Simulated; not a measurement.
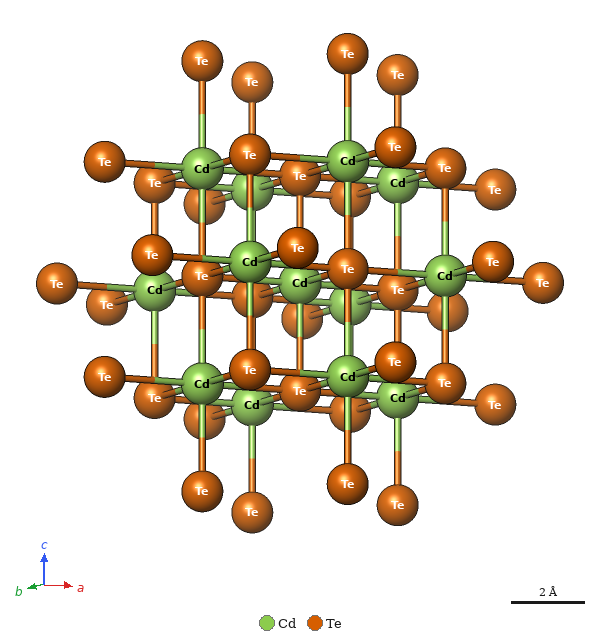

This is crystalline CdTe (built on the rocksalt type). The picture is a ball-and-stick view of the conventional cell (4 times the calculation's cell), seen from a free direction. Lengths and directions refer to the drawn axes.

The calculation used an electronic-structure code, DFT PBEsol, scalar-relativistic, plane waves, PAW. Settings: plane-wave cutoff 420 eV; k-point mesh 8 × 8 × 8; occupations gaussian; smearing width 0.05 eV; no spin polarisation.

Now this is done to it. All lengths are scaled by −1.4 % (volume −4.0 %), the atoms keeping their fractional coordinates. No relaxation follows.

Predict the response.

Energy change: +8.2 meV per atom. The pressure goes from 0.0 to 2.5 GPa. All forces vanish by symmetry. Among the bonded contacts that change: Cd–Te 2.998 → 2.957 Å. The space group stays Fm-3m (No. 225).

Drawn alike, the variant:

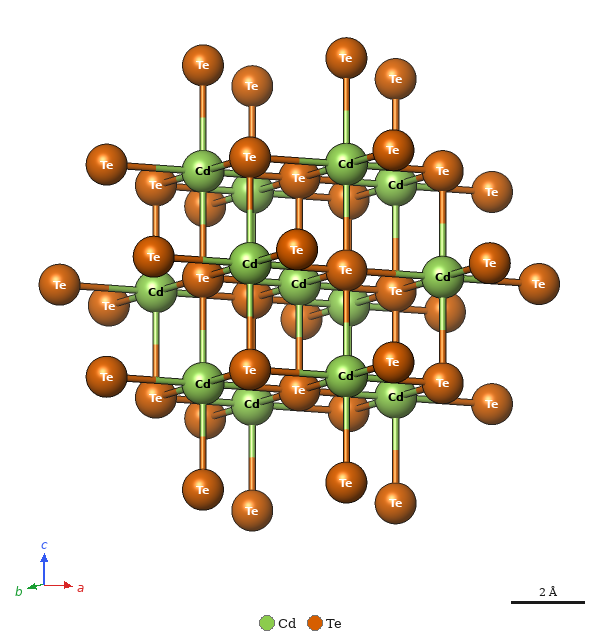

Wall time of the runs with 2 atoms in the input: PBEsol single point, 1.1 s; PBEsol elastic-constant run, 9.7 s. They ran on 4 threads (processor not recorded). This isn't a like-for-like benchmark. The program was a development build.
